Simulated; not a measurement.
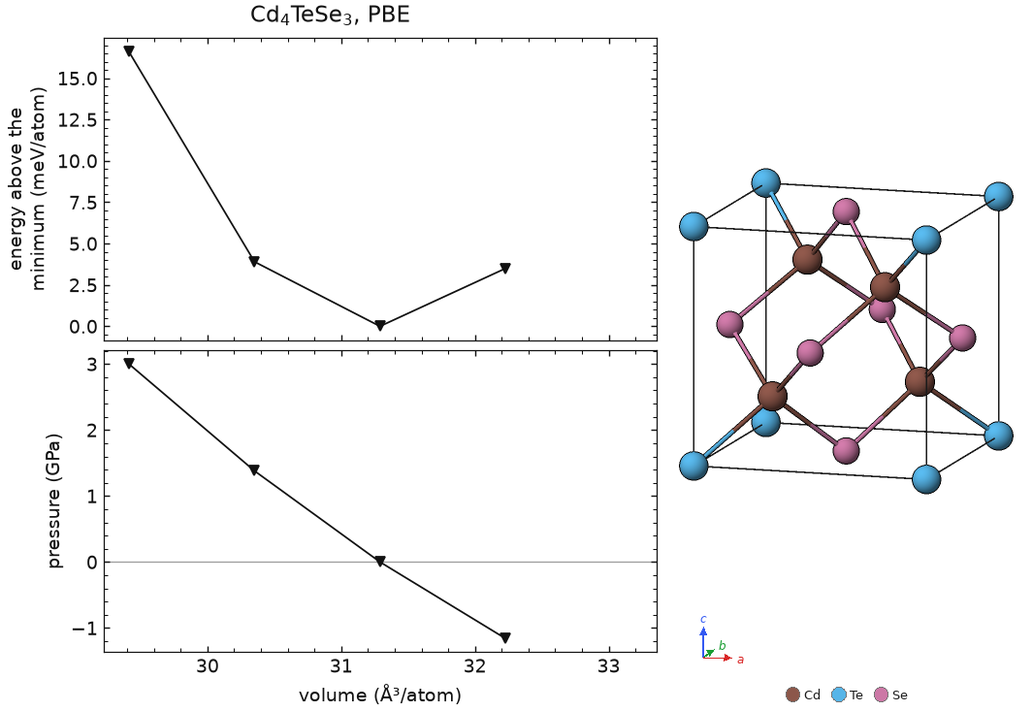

The picture above shows the energy above the minimum and pressure against volume for Cd₄TeSe₃, space group P-43m (No. 215) (cell built by us, not taken from a database). The conventional cell is drawn beside the plot.

The given structure:
```xyz
8
Lattice="6.3023 0.0000 0.0000 0.0000 6.3023 0.0000 0.0000 0.0000 6.3023" Properties=species:S:1:pos:R:3 pbc="T T T"
Cd    4.6738    4.6738    1.6286
Cd    4.6738    1.6286    4.6738
Cd    1.6286    4.6738    4.6738
Cd    1.6286    1.6286    1.6286
Te    0.0000    0.0000    0.0000
Se    0.0000    3.1512    3.1512
Se    3.1512    0.0000    3.1512
Se    3.1512    3.1512    0.0000
```

Calculation: third-order Birch-Murnaghan fit to density functional energies at scaled volumes of the given relaxed cell, shape and atoms relaxed at each volume (as far as symmetry leaves them free); energies count from the fitted minimum; plane waves with PAW datasets, Γ-centred k mesh. Level: PBE, no spin polarisation.

wave cutoff 420 eV; k mesh 6×6×6; occupations Gaussian; smearing width 0.02 eV.

The point at volume 33.168 Å³/atom is left out of the plot. What does the calculation give there?

| volume (Å³/atom) | energy above the minimum (meV/atom) | pressure (GPa) |
| --- | --- | --- |
| 33.168 | 13.2 | −2.13 |

Limits of the calculation: a crossing between the sampled k points may be missed.

Wall time of the runs with 8 atoms in the input, where recorded: PBE relaxation (4 runs), 1.9 to 4.6 min each; PBE cell relaxation, 6 min. They ran on one thread of Intel Xeon at 2.5 GHz (Skylake/Cascade Lake). The times give a sense of scale, and aren't a controlled comparison. The hosts were shared, and the program was a development build.
